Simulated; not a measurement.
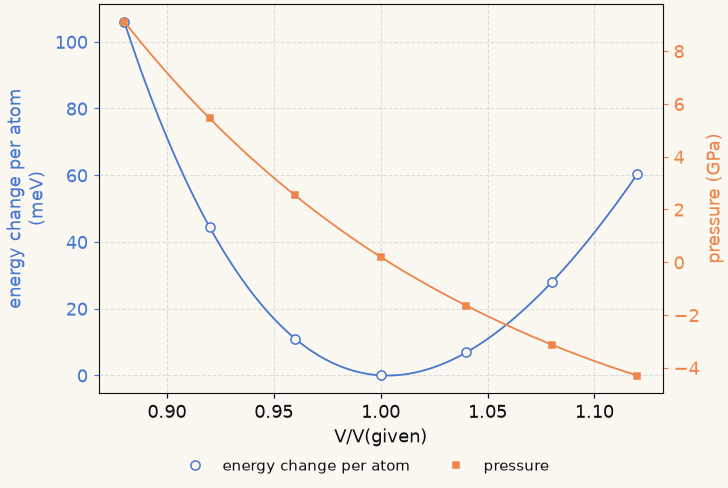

The figure shows the energy change per atom and pressure against V/V(given) for Bi, space group Pm-3m (No. 221).

Cell as given: a = 3.252 Å, b = 3.252 Å, c = 3.252 Å, α = 90.00°, β = 90.00°, γ = 90.00°; 1 atom.

Calculation: plane-wave DFT, scalar-relativistic PAW made under PBE with cores redone for the functional, no dispersion; the given relaxed cell is scaled uniformly, energy at zero smearing counts from the unscaled cell, pressure at the given Fermi-Dirac smearing is positive in compression. Level: r2SCAN, no spin polarisation.

wave cutoff 500 eV; smearing width 0.1 eV; k mesh 11×11×11.

V(given) is 34.40 Å³/atom.

Question: How stiff is the solid, and where is its volume at rest?

Answer: A third-order Birch–Murnaghan fit gives V0 = 34.51 Å³/atom, B0 = 50.9 GPa and B′ = 4.7.

Question: How does the pressure vary with V/V(given)?

Answer: It falls from 9.12 GPa at V/V(given) 0.88 to −4.29 GPa at 1.12, and changes sign near 1.00.

Run times: 7 timed runs behind this (r2SCAN equation of state) took 6.2 to 11 s of wall time each (median 6.6 s), on one thread of Intel Xeon Platinum 8259CL (Skylake/Cascade Lake). The hosts were shared, and the program was a development build.
